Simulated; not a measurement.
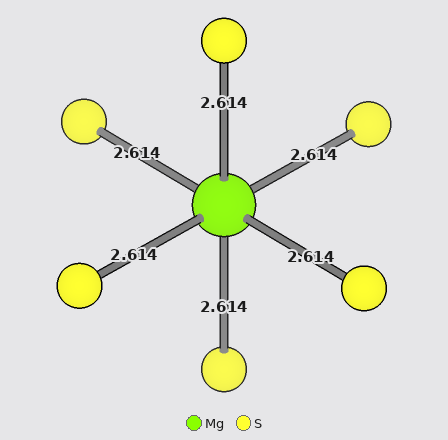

The surroundings of site Mg1 (at 0.000, 0.000, 0.000) in MgS (Fm-3m, No. 225), with bond lengths in Å.

Origin of the cell: the end point of a relaxation with the program, DFT, PBE, PAW with the program's default frozen-core files, scalar-relativistic; the starting structure was generated, so it need not be a known form of this composition.

```
Mg S
1.0
     5.22888    0.00000    0.00000
     0.00000    5.22888    0.00000
     0.00000    0.00000    5.22888
Mg S
4 4
Direct
  0.00000 0.00000 0.00000
  0.00000 0.50000 0.50000
  0.50000 0.00000 0.50000
  0.50000 0.50000 0.00000
  0.50000 0.00000 0.00000
  0.50000 0.50000 0.50000
  0.00000 0.00000 0.50000
  0.00000 0.50000 0.00000
```

Bond valence s = exp((R0 − d)/b), R0 fitted to published crystal structures with b = 0.37 Å; R0 in Å: Mg2+–S 2.186.

**Calculate the bond-valence sum of Mg1 from the bonds drawn.**

6 × 0.315 = 1.89 v.u., against a formal valence of 2: underbonded (bonds long for this ion) by 0.11.

**And over the whole structure?**

```
site              x, y, z  formal valence  bond-valence sum  difference
 Mg1  0.000, 0.000, 0.000              +2              1.90       -0.10
  S1  0.500, 0.000, 0.000              −2              1.90       -0.10
```

These sums include all anions within 5 Å. The global instability index (root mean square of the differences over all atoms) is 0.10 v.u.: moderate strain, common in real structures. Cells relaxed with PBE tend to have slightly long bonds, which would lower such sums; a cell held at other lengths needn't follow.

Time and hardware: the run behind this (2 atoms in its input) took 8.8 s on one thread of Arm Neoverse V2. Command: `dft run input.yaml --threads 1 --pin off --max-ram 2048MiB --backend cpu --events-out ev --progress --plain --runs-dir out`. The host was shared with other jobs. The program was a development build.
